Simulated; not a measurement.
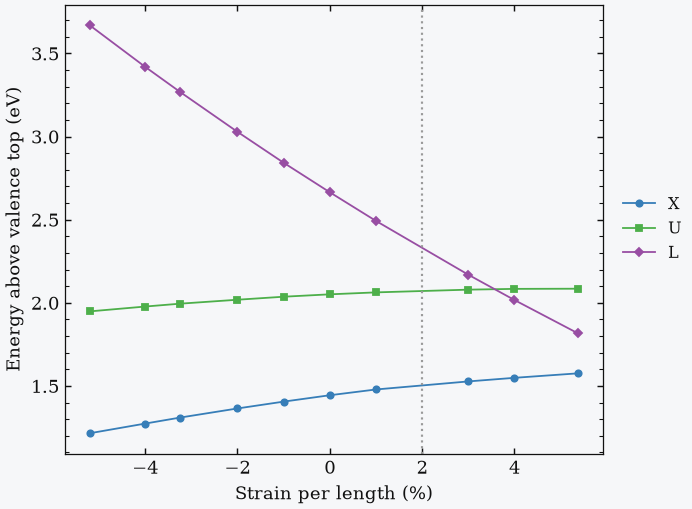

Lowest conduction level at each named k point, counted from the valence-band top at Γ. The names follow the standardised cell of this lattice; in reduced coordinates of the cell that was run, X is (−0.5, −0.5, 0), U is (−0.375, −0.375, 0.25) and L is (0, 0, 0.5). One run is left out (dotted line).

System: zincblende BAs, space group F-43m (No. 216), 2 atoms in the primitive cell, relaxed with r2SCAN; unstrained, cubic a = 4.784 Å. All lengths are scaled by the strain listed; symmetry fixes the atoms. Points keep the names and reduced coordinates of the unstrained primitive cell. Level of theory: PBE, built-in PAW set, no spin polarisation, no spin-orbit coupling, 10×10×10 k mesh, 420 eV cutoff, Fermi-Dirac smearing of 0.02 eV.

| strain | X (eV) | U (eV) | L (eV) |
| --- | --- | --- | --- |
| −5.2 % | 1.22 | 1.95 | 3.67 |
| −4 % | 1.27 | 1.98 | 3.42 |
| −3.24 % | 1.31 | 2.00 | 3.27 |
| −2 % | 1.36 | 2.02 | 3.03 |
| −1 % | 1.41 | 2.04 | 2.84 |
| 0 % | 1.44 | 2.05 | 2.67 |
| +1 % | 1.48 | 2.06 | 2.49 |
| +3 % | 1.53 | 2.08 | 2.17 |
| +4 % | 1.55 | 2.08 | 2.02 |
| +5.38 % | 1.58 | 2.09 | 1.82 |

> Fill in the row for +2 %.

Fits through the other points give 1.50 eV at X, 2.07 eV at U and 2.33 eV at L (parabolas). The run itself gives 1.50, 2.07 and 2.33 eV, within 0.01 eV of the estimates.

The smallest gap over all k points computed is 1.02, 1.06, 1.08, 1.13, 1.16, 1.19, 1.22, 1.25, 1.27, 1.30 and 1.33 eV in turn; it lies up to 0.26 eV under the lowest value plotted. Spin-orbit coupling is left out, which matters for As. LDA, GGA and most meta-GGA functionals understate gaps. Γ is left out: the lowest level there has a kink along the series, as when two levels cross.

Cost: 11 timed runs behind this (PBE single point; inputs of 2 atoms) needed 0.71 to 2 s of wall time each (median 0.88 s), on 2 to 4 threads of AMD EPYC 7R13 (Zen 3), where recorded. Some hosts were shared, so the times are rough. The program was a development build.
